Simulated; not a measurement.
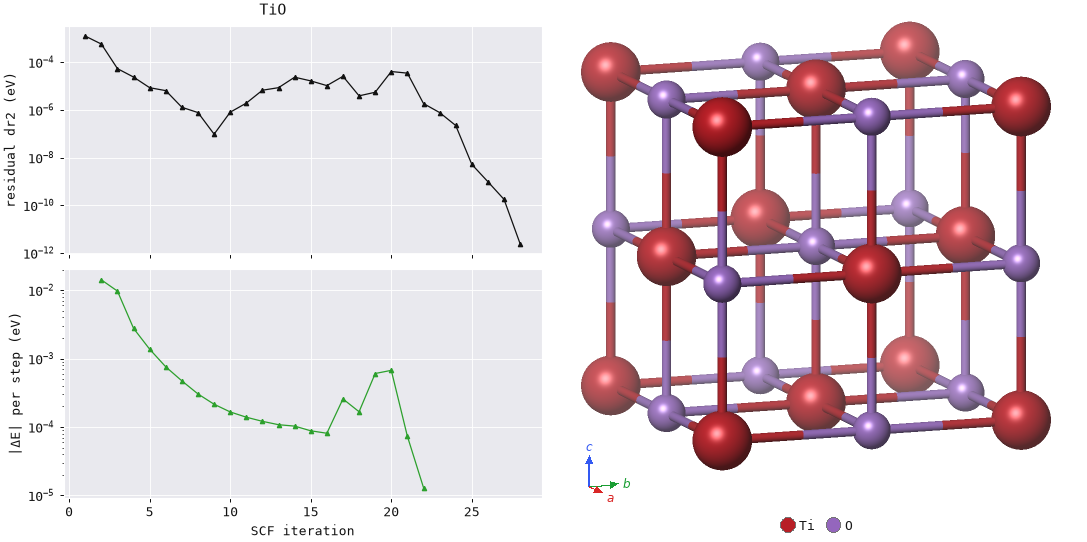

Beside the plot: the structure in its conventional cell.

The plot shows the SCF iterations of a calculation: density residual dr2, step-to-step change of the Harris–Foulkes energy. The run starts from the density of an earlier run. Energy differences below 3 × 10⁻⁶ eV aren't drawn. dr2 is the charge part; the magnetisation has a residual of its own.

TiO (Fm-3m, 4 atoms in the cell); DFT, PAW plane waves, PBE; cutoff 420 eV, 7×7×5 k-mesh, Fermi–Dirac smearing of 0.1 eV, collinear spins.

Question: How did this run end?

Answer: The run converged; it took 28 iterations. The residual falls unevenly and jumps up by a factor of two or more 6 times on the way down. The program keeps the magnetisation out of the quasi-Newton mixer until iteration 15 and then restarts the mixer with it. The program put off closing at iteration 25, as the moment had not settled.

Time and hardware: the run behind this (4 atoms in its input) took 3.7 min (wall time) on one thread (processor not recorded). The program was a development build.
